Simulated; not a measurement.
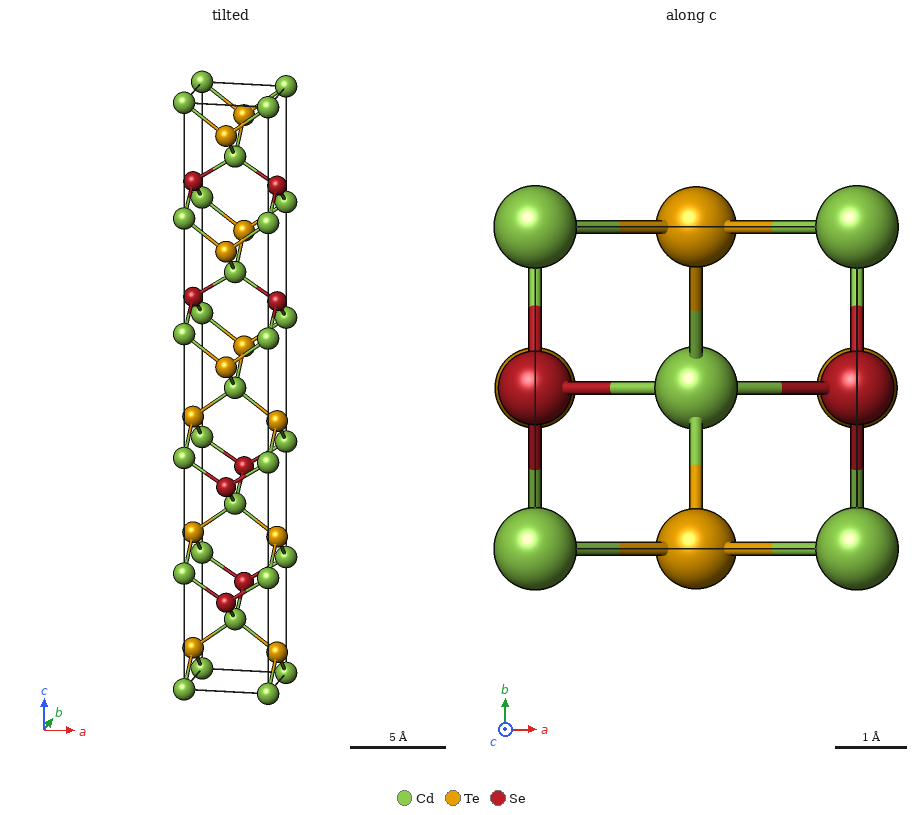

Crystal structure, ball-and-stick style, seen slightly off an axis and along the c axis. The parallelepiped is the conventional unit cell. Cell: a = 4.56 Å, b = 4.56 Å, c = 32.18 Å, α = 90.00°, β = 90.00°, γ = 90.00°.

It goes back to a structure type filled with these elements by a generator (whether the compound takes this form wasn't checked). Earlier steps of the study, as a rule a relaxation of our own, may have changed the cell and positions, so they can lie some per cent off the listed ones. It was run through an electronic-structure code as a DFT input.

Question: State composition, symmetry and coordination.

Answer: The formula is Cd5Te3Se2. The structure has I-4m2 (No. 119) symmetry and a body-centred tetragonal lattice. The cell comprises 2 formula units: 10 Cd, 6 Te, 4 Se. Around each Te lie four Cd in a tetrahedral arrangement at about 2.8 Å. Se is coordinated by four Cd in a tetrahedral arrangement at about 2.7 Å. Cd takes three kinds of site: 4e with two Te and two Se in a tetrahedral arrangement (about 2.8 Å to Te, 2.7 Å to Se); 4e with two Te and two Se in a tetrahedral arrangement (about 2.8 Å to Te, 2.7 Å to Se); 2a with four Te in a tetrahedral arrangement at about 2.8 Å. The bonds build a three-dimensional framework.

Theory: DFT PBE, scalar-relativistic, plane waves, PAW. Numerical settings: cutoff 420 eV, k-points about 0.16 Å⁻¹ apart, Gaussian smearing of 0.02 eV, no spin polarisation.

Question: What is the band gap, if any?

Answer: A semiconductor at this level, with a gap of 0.43 eV, direct.

Question: What does a Bader analysis give?

Answer: Cd +0.52 to +0.62 e; Te -0.52 e; Se -0.73 e.

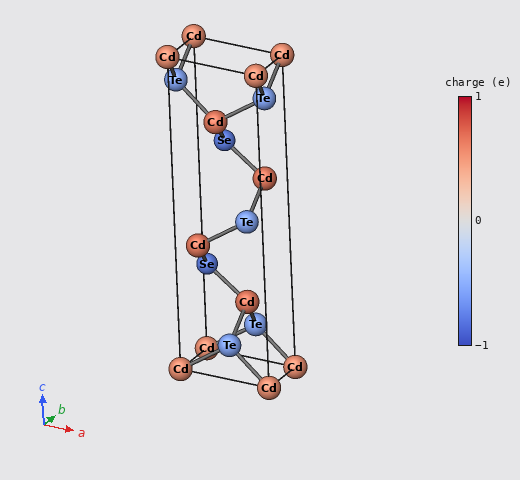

The atoms coloured by those charges. The run's cell of 10 atoms is drawn in a reduced setting, so axes and origin can differ from the first picture.

Question: Is this the optimised geometry for these settings?

Answer: Yes. All forces vanish to within 0.01 eV/Å. The pressure is 0.0 GPa, close to zero.

Time and hardware: a run of the PBE single point behind this (10 atoms in its input) took 14 min of wall time on 4 threads of AMD EPYC 7R43 (Zen 3), with a peak memory of 6.1 GiB. Launch command: `dft run input.yaml --threads 4 --pin off --max-ram 8192MiB --backend cpu --events-out ev --progress --plain --runs-dir out`. The host was shared with other jobs. The program was a development build.
